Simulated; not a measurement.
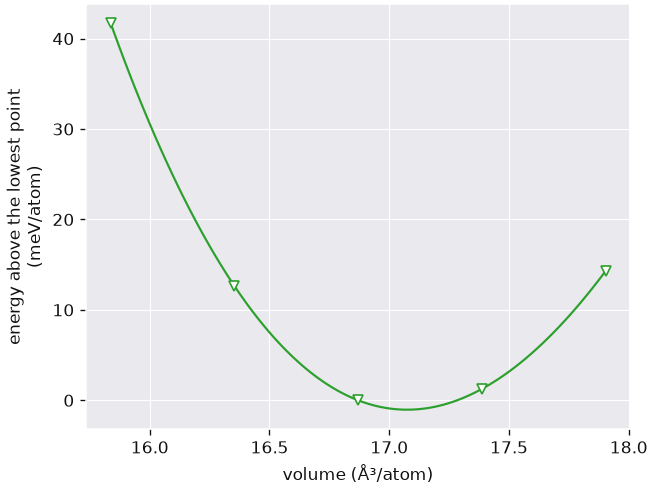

The plot gives the computed energy above the lowest point against volume.

Method: equation of state of a cubic crystal from periodic Kohn-Sham density functional theory without spin, third-order Birch-Murnaghan fit to the free energies; pressure of the converged LAPW basis (development build). Level: r2SCAN.

Q: For which of these solids was it computed?
A. PbO₂, Fm-3m (No. 225)
B. W, Im-3m (No. 229)
C. LaO, Fm-3m (No. 225)

A: C, LaO: energy above the lowest point from 0.0 meV/atom to 41.7 meV/atom, V0 17.07 Å³/atom, B0 133 GPa. The others give: PbO₂, energy above the lowest point from 0.0 meV/atom to 46.9 meV/atom, V0 12.55 Å³/atom, B0 163 GPa; W, energy above the lowest point from 0.0 meV/atom to 78.0 meV/atom, V0 15.91 Å³/atom, B0 319 GPa.

For LaO, limits of the calculation: modest k-mesh, values are not fully converged in k.

For PbO₂, limits of the calculation: cubic model structure, not the ambient form; no spin-orbit coupling with 6p elements.
